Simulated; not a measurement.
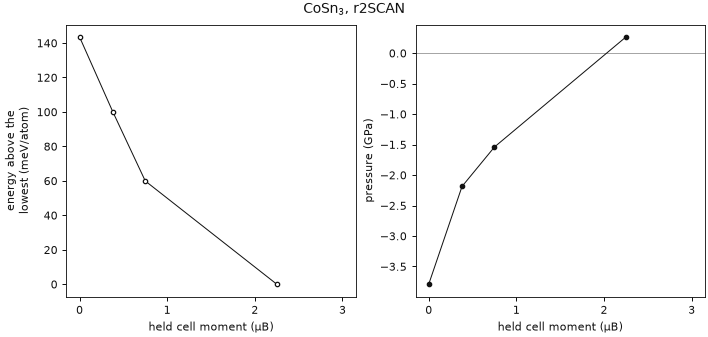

The picture above shows the energy above the lowest and pressure against held cell moment for CoSn₃, space group Pm-3m (No. 221) (cell built by us, not taken from a database).

The given structure:
```xyz
4
Lattice="4.4936 0.0000 0.0000 0.0000 4.4936 0.0000 0.0000 0.0000 4.4936" Properties=species:S:1:pos:R:3 pbc="T T T"
Sn    0.0000    2.2468    2.2468
Sn    2.2468    0.0000    2.2468
Sn    2.2468    2.2468    0.0000
Co    0.0000    0.0000    0.0000
```

Calculation: fixed-spin-moment curve at fixed atoms: the total collinear moment of the cell is held, energies count from the lowest point of the curve, pressure is positive in compression; plane-wave DFT of a periodic cell. Level: r2SCAN, collinear spin.

```json
{"setting": "cell charge", "value": "0 e"}
{"setting": "exact exchange fraction", "value": "0"}
{"setting": "potentials", "value": "PAW default"}
{"setting": "wave cutoff", "value": "500 eV"}
{"setting": "k mesh", "value": "10x10x10"}
{"setting": "k shift", "value": "none"}
{"setting": "occupation rule", "value": "Gaussian"}
{"setting": "occupation width", "value": "0.1 eV"}
```

The points at held cell moment 2.62 μB and 3.00 μB are left out of the plot. What values does the calculation give there?

```csv
held cell moment (μB),energy above the lowest (meV/atom),pressure (GPa)
2.62,9,0.635
3.00,38,1.218
```

Keep in mind: one run started without moments; not tested for a lower state.

Time and hardware: 6 timed runs behind this (r2SCAN single point; inputs of 4 atoms) needed 57 s to 3 min of wall time each (median 2.4 min), on one thread of Intel Xeon at 2.5 GHz (Skylake/Cascade Lake). Launch command: `dft run input.yaml --threads 1 --pin off --max-ram 2560MiB --backend cpu --events-out ev --progress --plain --runs-dir out`. The hosts were shared, and the program was a development build.
